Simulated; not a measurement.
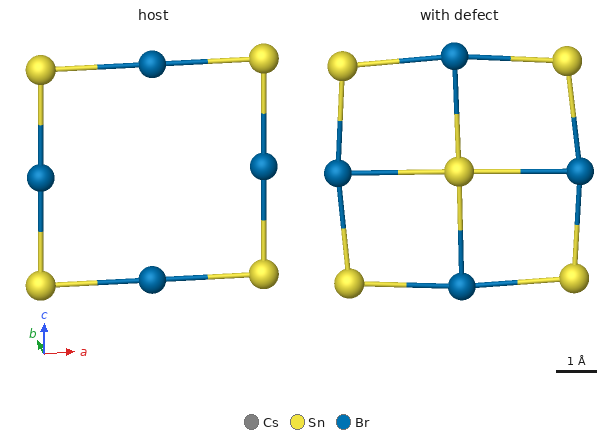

Left: perfect CsSnBr₃. Right: the same region with one point defect, after relaxing the atoms in a supercell of 40 sites. The picture is a ball-and-stick view of the atoms within 4.6 Å of one point, in a slice 4.2 Å thick across the line of sight, seen from a free direction.

These are results of an electronic-structure code, DFT, PBEsol, PAW, plane waves, not measurements. (plane-wave cutoff 420 eV; k-point mesh 1 × 1 × 1; mesh shifted by (0.25, 0.25, 0.25); collinear spin) Fermi-Dirac smearing of 0.01 eV. The axes drawn are those of the host's conventional cell.

Question: Which defect is it?

Answer: An extra tin atom is put between the host's atoms (an interstitial).

The charge state of the cell is 0.

Question: What does the relaxation do around it?

Answer: The Sn atom starts at a place that has, in the undisturbed host, about 4 Br at 2.87 to 2.88 Å, 2 Cs at 2.87 to 2.88 Å around it and ends with 4 Br at 3.11 Å, 2 Cs at 3.69 Å. Of the host's atoms, a caesium atom moves furthest from its site, by 0.82 Å. The cell ends without a net magnetic moment.

Timing: the PBEsol relaxation behind this (41 atoms in its input) needed 8.1 s (wall time) on one NVIDIA GB200 GPU, with 8 threads of Arm Neoverse V2. The machine was shared with other jobs. The program was a development build.
